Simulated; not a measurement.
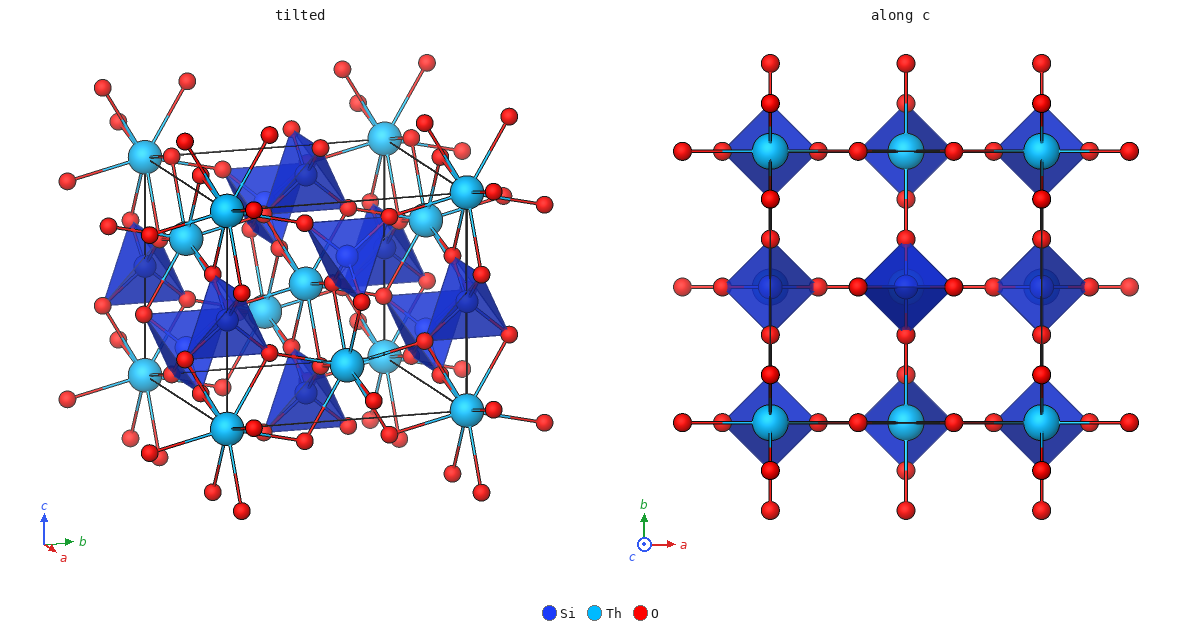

Crystal structure, polyhedral style, seen slightly off an axis and along the c axis. The edges of the conventional unit cell are marked. Some atoms of the next cells are drawn as well.

ThSiO$_{4}$, space group I4_1/amd (No. 141), a = 7.197 Å, b = 7.197 Å, c = 6.352 Å, α = 90.00°, β = 90.00°, γ = 90.00°. The initial geometry was a structure type known for this compound. Earlier steps of the study may have refined or changed the cell and positions. The program was used for an electronic-structure calculation on it.

This one geometry was computed with an electronic-structure code (DFT, plane waves, PAW) at four levels of theory: PBEsol, LDA, PBE with spin-orbit coupling and r2SCAN.

### Which level gives the highest pressure at this volume, and what does that say about its equilibrium volume?

Highest: PBE with spin-orbit coupling (-0.1 GPa), which points to the largest equilibrium volume. Lowest, with the smallest volume: LDA (-8.7 GPa). Levels within 0.5 GPa of each other can't be told apart.

### How does the band gap change with the level of theory?

LDA: a gap of 4.82 eV on the k-mesh; PBEsol: a gap of 4.85 eV on the k-mesh; PBE with spin-orbit coupling: a gap of 4.95 eV on the k-mesh; r2SCAN: a gap of 5.58 eV on the k-mesh.

### Collect the results in a table.

| level | cutoff (eV) | k-mesh of the run's cell | gap (eV) | pressure (GPa) |
| --- | --- | --- | --- | --- |
| PBEsol | 420 | 4×4×4 | 4.85 | -4.5 |
| LDA | 420 | 4×4×4 | 4.82 | -8.7 |
| PBE with spin-orbit coupling | 420 | 4×4×4 | 4.95 | -0.1 |
| r2SCAN | 500 | 4×4×4 | 5.58 | -3.4 |

Gaps are taken on the k-mesh or band path of each run.

Wall times with 12 atoms in the input: PBEsol single point, 1.3 s; LDA single point, 1.4 s; r2SCAN single point, 2.4 s; PBE single point with spin-orbit coupling, 7.3 s. They ran on 8 threads (processor not recorded). Each time covers all that its run computed. The program was a development build.
